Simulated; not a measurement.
System: Cd₄TeSe₃, space group P-43m (No. 215) (cell built by us, not taken from a database).

Structure:
```
Cd Te Se
1.0
     6.30232    0.00000    0.00000
     0.00000    6.30232    0.00000
     0.00000    0.00000    6.30232
Cd Te Se
4 1 3
Direct
  0.74159 0.74159 0.25841
  0.74159 0.25841 0.74159
  0.25841 0.74159 0.74159
  0.25841 0.25841 0.25841
  0.00000 0.00000 0.00000
  0.00000 0.50000 0.50000
  0.50000 0.00000 0.50000
  0.50000 0.50000 0.00000
```

Computed with an electronic-structure code: harmonic phonon frequencies at the zone centre with atoms at rest in the given cell, without the long-range term of polar modes, the three translations left out, imaginary frequencies are negative; plane waves with PAW datasets, Γ-centred k mesh. Level: PBE, no spin polarisation.

wave cutoff 420 eV; k mesh 6×6×6; occupations fixed; pressure 0 GPa; phonon method linear response.

What does the calculation give for the zone-centre optical phonon frequencies (the three acoustic modes are left out)?

No frequency is imaginary, so the structure is stable to these displacements (zone-boundary modes weren't tested here). The highest mode lies at 163.0 cm⁻¹ (without the field of polar modes). The optical modes lie at 39.8 (×3), 40.6 (×3), 128.7 (×2), 131.9, 141.3 (×3), 152.5 (×3), 158.9 (×3), 163.0 (×3) cm⁻¹.

```
frequency (cm⁻¹)
            39.8
            39.8
            39.8
            40.6
            40.6
            40.6
           128.7
           128.7
           131.9
           141.3
           141.3
           141.3
           152.5
           152.5
           152.5
           158.9
           158.9
           158.9
           163.0
           163.0
           163.0
```

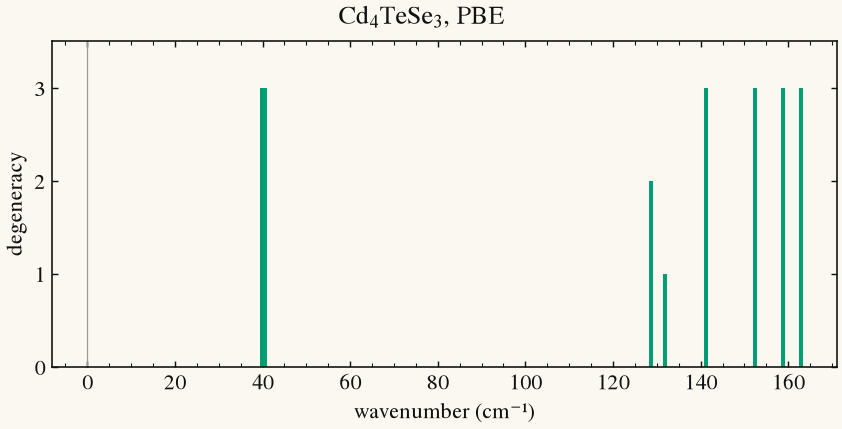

Limits of the calculation: a crossing between the sampled k points may be missed; response not fully shown to be converged on the k mesh.

Time and hardware: the PBE phonon run behind this needed 7.8 min (wall time) on 4 threads of Intel Xeon 6975P-C (Granite Rapids), with a peak memory of 6.7 GiB. Launch command: `dft run input.yaml --threads 4 --pin off --max-ram 8192MiB --backend cpu --events-out ev --progress --plain --runs-dir out`. The host was shared, and the program was a development build.
